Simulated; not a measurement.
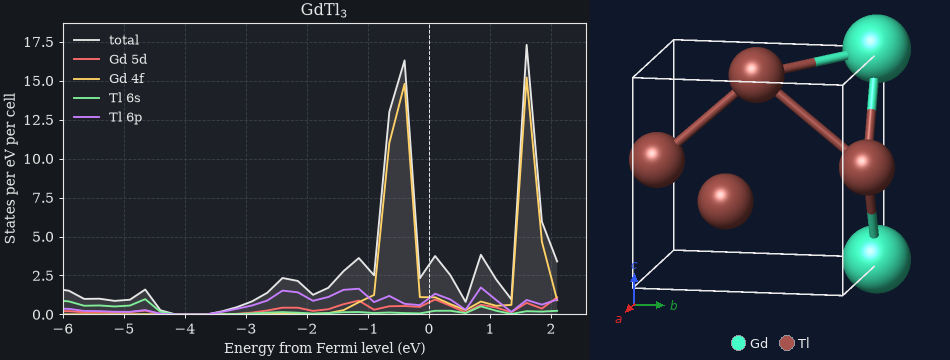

Density of states, beside the structure. Energies are counted from the Fermi level. The partial curves are projected on Löwdin-orthogonalised atomic shells.

The input:

```
crystal:
  lattice:
    - [4.547715, -0.000699, -0.001096]
    - [-0.000699, 4.547399, -0.000484]
    - [-0.001096, -0.000484, 4.547648]
  atoms:
    - { symbol: Gd, position: [0.005359, 0.073096, 0.980913] }
    - { symbol: Tl, position: [0.929882, 0.445773, 0.481626] }
    - { symbol: Tl, position: [0.425138, 0.985123, 0.439426] }
    - { symbol: Tl, position: [0.504329, 0.419426, 0.002206] }
kpoints:
  mp_grid: { grid: [4, 4, 4], shift: [0.5, 0.5, 0.5] }
magnetization:
  spin_polarized: false
scf:
  occupations: { method: fermi_dirac, width: 0.0418 }
  lower_state_search: "off"
  max_iter: 200
hamiltonian:
  pseudopotentials: { kind: paw }
  xc: r2scan
basis:
  ecutwfc: 500
  fft_grid_basis: typed
output:
  forces: true
  stress: true
  eigenvalues: true
  bader: true
  populations: true
  elf: true
  write_potential: true
  volumetric_format: npy
  dos:
    e_range: [-12, 8]
    de: 0.05
    projected: { site_lists: { Gd: [Gd], Tl: [Tl] } }
checkpoint:
  read: saved_state
```

Run as:
```bash
dft run input.yaml --threads 1 --pin off --max-ram 2560MiB --backend cpu --events-out ev --progress --plain --runs-dir out
```

What is the density of states at the Fermi level?

It is a metal. The density of states at the Fermi level isn't well fixed here: it changes fast, and within 0.3 eV it runs from 2.3 to 11 per eV and cell.

Where is the centre of the Gd 4f band?

Over the range shown, the centre of the Gd 4f weight lies 0.4 eV above the Fermi level, and about 55 % of the shell is filled.

The open f shell carries no moment in this run, so this isn't likely the ground state. This magnetic state lies 1917 meV an atom above the lowest one found. The atoms aren't at rest in this cell (largest force 4.4 eV/Å), so the relaxed material can differ. The cell is at 20 GPa in this functional. Spin-orbit coupling is left out, which matters for Tl and Gd.

Time and hardware: the run behind this (4 atoms in its input) needed 4.4 min on one thread (processor not recorded). The program was a development build.
